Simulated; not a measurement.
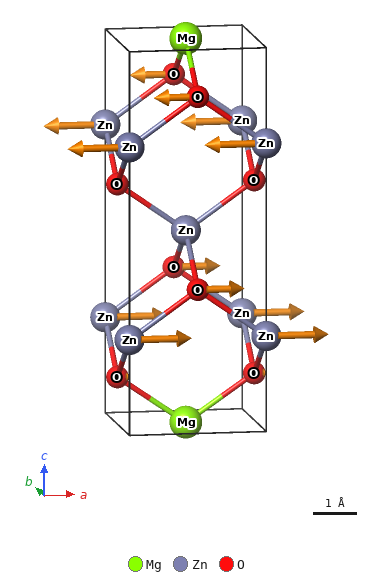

The lowest optical mode of crystalline MgZn$_{3}$O$_{4}$ (a generated structure), space group P-4m2 (No. 115), at the zone centre. The orange arrows are the displacements of the atoms (eigenvector over the root of the mass), of arbitrary overall length and sign. Style: ball-and-stick. Shown: the cell of the calculation, slightly off an axis.

Level of theory: DFT PBE, scalar-relativistic, plane waves, PAW. Set-up: plane-wave cutoff 420 eV; k-point mesh 8 × 8 × 4; occupations fixed; no spin polarisation.

Frequencies are those without the non-analytic (LO–TO) term.

### Is this crystal at a minimum with respect to the drawn distortion?

Yes: this softest mode has a real frequency, and so have all others here. That speaks for this wave vector alone: the rest of the zone isn't judged here. This is the E mode (doubly degenerate; one member of the set is drawn) at 3.05 THz, the lowest optical level, infrared- and Raman-active by symmetry. The Mg atoms hardly move; atoms of one kind move against one another, with no net shift of any sublattice; it mainly bends the Mg–O, O–Zn bonds; the kinetic energy is shared as Zn 88 %, O 12 %. Its infrared intensity is 0.0015 (D/Å)²/amu for the set.

Timing: the PBE phonon run behind this took 25 min of wall time on one thread of Intel Xeon 6975P-C (Granite Rapids), with a peak memory of 2.1 GiB. The command was `dft run input.yaml --threads 1 --pin off --max-ram 2560MiB --backend cpu --events-out ev --progress --plain --runs-dir out`. The host was shared, and the program was a development build.
